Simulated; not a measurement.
```xyz
2
Lattice="3.0798 0.0000 0.0000 0.0000 3.0798 0.0000 0.0000 0.0000 3.0798" Properties=species:S:1:pos:R:3 pbc="T T T"
Ir    0.0000    0.0000    0.0000
Ir    1.5399    1.5399    1.5399
```

Space group Im-3m; set up as Ir, bcc; a generated structure, not necessarily the stable one; changed on purpose from its base cell (volume × 0.92); computed pressure about 27 GPa in this cell; computed without spin polarisation.

Computed with an electronic-structure code, DFT, BLYP, plane waves (420 eV) with PAW, scalar-relativistic.

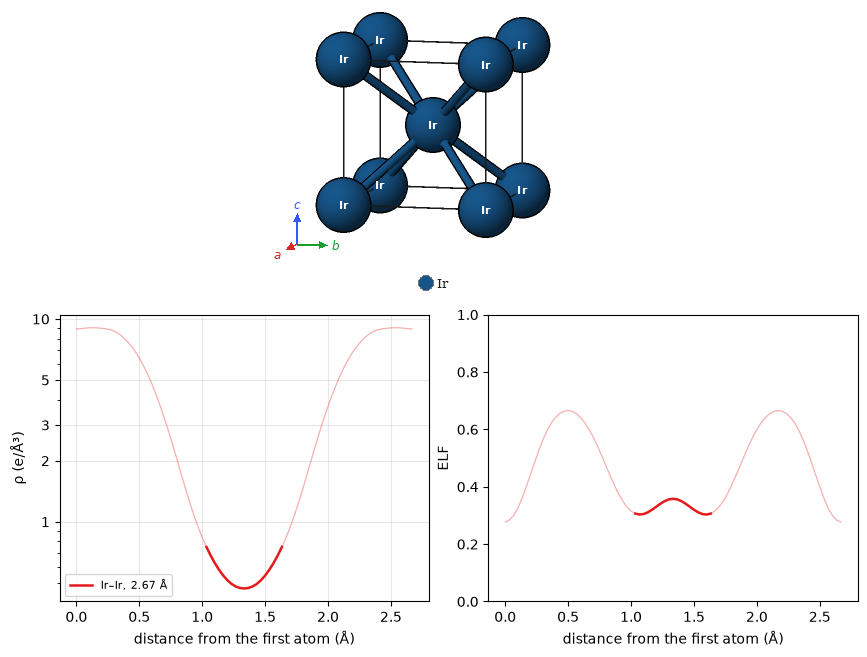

Ir. Valence electron density and electron localisation function along straight lines between neighbouring atoms. Thin, pale parts lie inside the atomic spheres. The structure is drawn too.

The density is the valence pseudo-density of a PAW calculation; it isn't the true density close to the nuclei.

**What can be read from the curves?**

Ir–Ir (2.67 Å): ρ at the midpoint is about 0.47 e/Å³; the ELF is about 0.35 at the midpoint.

The BLYP equation of state behind this needed 1.4 s of wall time on 2 threads of Arm Neoverse V1. The host was shared with other jobs. The program was a development build.
